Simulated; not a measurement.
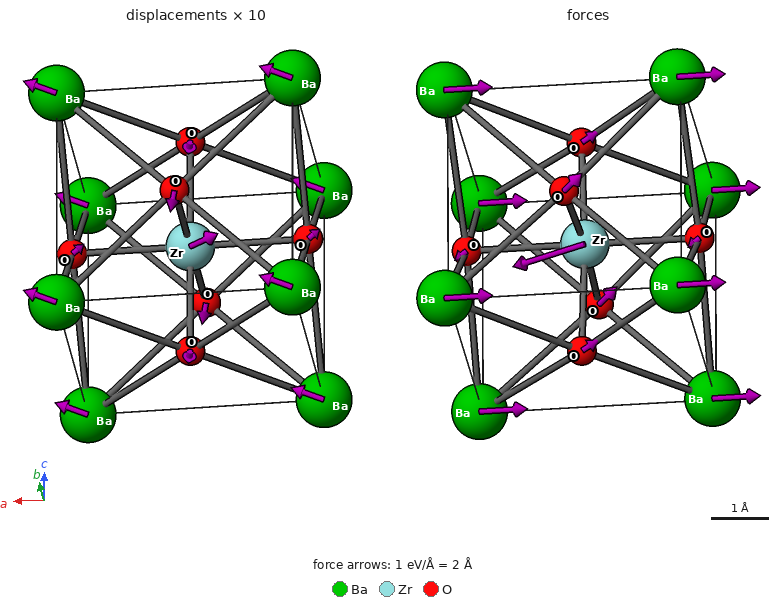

Left: solid BaZrO3 (built on the perovskite type), with purple arrows for the displacements applied to it (without the part that the change of the cell carries along). Right: the displaced structure with the computed forces. Besides, the cell is strained by +1.7 % along [1 3 0], −0.3 % roughly along c, −1.9 % roughly along [2 −1 0] (volume −0.6 %). A ball-and-stick model of the cell of the calculation, seen from a free direction.

The calculation used an electronic-structure code, DFT r2SCAN, scalar-relativistic, plane waves, PAW. Set-up: plane-wave cutoff 500 eV; k-point mesh 6 × 6 × 6; occupations gaussian; smearing width 0.05 eV; no spin polarisation.

Describe the distortion and the response.

Answer. Atoms are displaced by up to 0.07 Å (root mean square over those that move 0.05 Å) relative to the cell: Ba 0.06 Å roughly along [3 0 1], Zr 0.07 Å along [−3 2 0]. No relaxation follows. Near-neighbour distances before and after: Ba–O 2.972 → 2.874 to 3.073 Å, O–Zr 2.102 → 2.041 to 2.179 Å. The space group (tolerance 0.01 Å) goes from Pm-3m (No. 221) to P1 (No. 1). It costs 15.7 meV per atom. Pressure: 0.2 GPa before, 1.5 GPa after. The principal stresses (compression positive) are 5.1 GPa along [3 −1 0], 1.6 GPa along c, −2.2 GPa along [1 3 0]. The largest force is 0.75 eV/Å, on the Zr atom, along [2 −1 0]. The forces mostly point back along the displacements (cosine −0.85).

Time and hardware: of two timed runs behind this (r2SCAN single point; inputs of 5 atoms), the shorter took 1.1 s of wall time and the longer 5.6 s, on 4 threads of AMD EPYC 9R45 (Zen 5). Launch command: `dft run input.yaml --threads 4 --pin off --max-ram 7168MiB --backend cpu --events-out ev --progress --plain --runs-dir out`. The hosts were shared, and the program was a development build.
